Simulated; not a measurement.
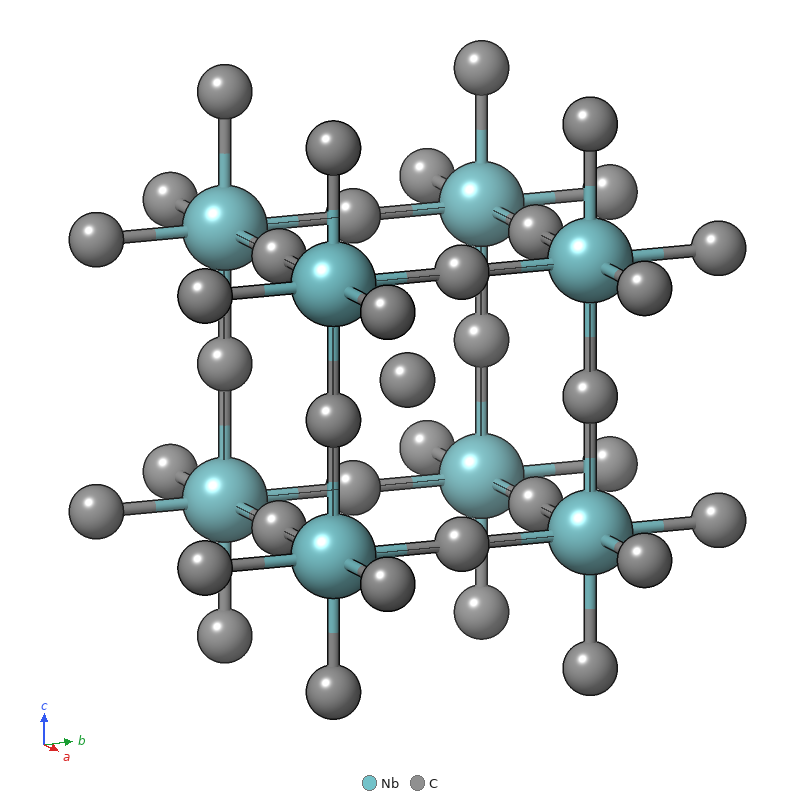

This ball-and-stick model is shown slightly off an axis. One conventional unit cell is framed, with atoms on its boundary repeated. Some atoms of the next cells are drawn as well. Cell: a = 4.17 Å, b = 4.17 Å, c = 4.17 Å, α = 90.00°, β = 90.00°, γ = 90.00°.

Source of the structure: a random cell made by a generator, so it need not be a real form of the compound. Earlier steps of the study, as a rule a relaxation of our own, may have changed the cell and positions, so they can lie some per cent off the listed ones. The program was used for an electronic-structure calculation on it.

**Explain the picture.**

The structure is one of NbC₄. The lattice is primitive cubic and the space group Pm-3m (No. 221). Atoms per cell: 5 (1 Nb, 4 C). Each Nb has six C in an octahedral arrangement at about 2.1 Å. C takes two kinds of site: 3d with two Nb in a linear arrangement at about 2.1 Å; 1b with no bonds drawn. The bonds build a three-dimensional framework; some C atoms stand without bonds in the drawing.

Level of theory and settings: unnamed code, DFT PBE, scalar-relativistic, plane waves, PAW, plane waves up to 420 eV, k-grid 10×10×10, Gaussian smearing of 0.1 eV, no spin polarisation.

**Is it conducting or gapped at this level?**

No gap: in this calculation bands cross the Fermi level.

**What does a Bader analysis give?**

Nb +1.88 e; C -0.65 to +0.06 e.

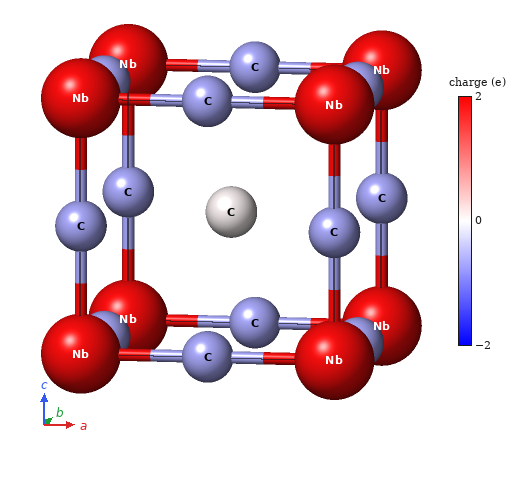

The atoms coloured by those charges. The run's cell of 5 atoms is drawn.

**Is this the optimised geometry for these settings?**

Yes. All forces vanish to within 0.01 eV/Å. The pressure is 0.0 GPa, close to zero.

The PBE single point behind this (5 atoms in its input) took 91 s of wall time on one thread of Arm Neoverse N1, with a peak memory of 0.38 GiB. The command was `dft run input.yaml --threads 1 --pin off --max-ram 2560MiB --backend cpu --events-out ev --progress --plain --runs-dir out`. The host was shared, so the time is rough. The program was a development build.
